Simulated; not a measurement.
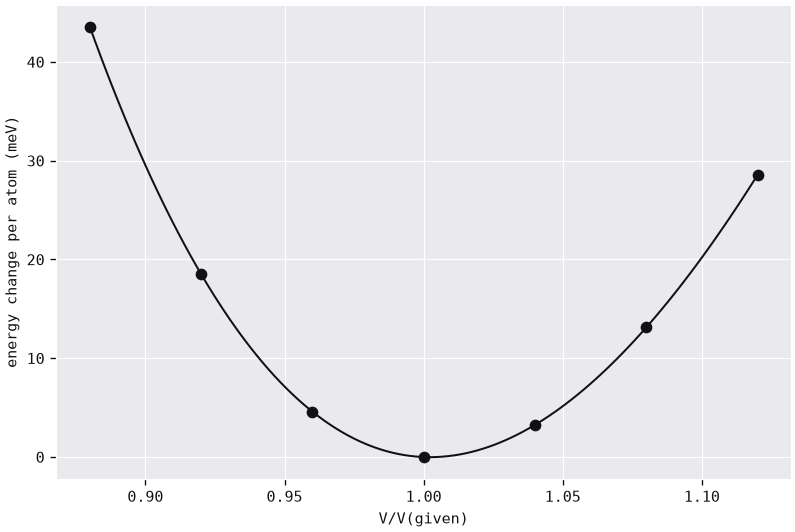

The picture above shows the energy change per atom against V/V(given).

How it was computed, with an electronic-structure code: plane-wave DFT, scalar-relativistic PAW made under PBE with cores redone for the functional, no dispersion; the given relaxed cell is scaled uniformly, energy at zero smearing counts from the unscaled cell, pressure at the given Fermi-Dirac smearing is positive in compression. Level: PBEsol, no spin polarisation.

### For which of these solids was it computed?
A. Co, Fd-3m (No. 227), 14.3 Å³/atom
B. Be, Pm-3m (No. 221), 10.2 Å³/atom
C. W, P6/mmm (No. 191), 16.1 Å³/atom

B, Be: energy change per atom from 0.00 meV to 43.59 meV, V0 10.17 Å³/atom, B0 76.7 GPa. The others give: W, energy change per atom from 0 meV to 265 meV, V0 16.06 Å³/atom, B0 296 GPa; Co, energy change per atom from 0 meV to 115 meV, V0 14.19 Å³/atom, B0 153 GPa.

For Co, limits of the calculation: held non-magnetic: a magnetic state may lie lower.

Time and hardware: 21 timed runs behind this (PBEsol equation of state) needed 0.27 to 3.8 s of wall time each (median 1.3 s), on 2 threads of various Arm Neoverse and Intel Xeon processors. The hosts were shared with other jobs. The program was a development build.
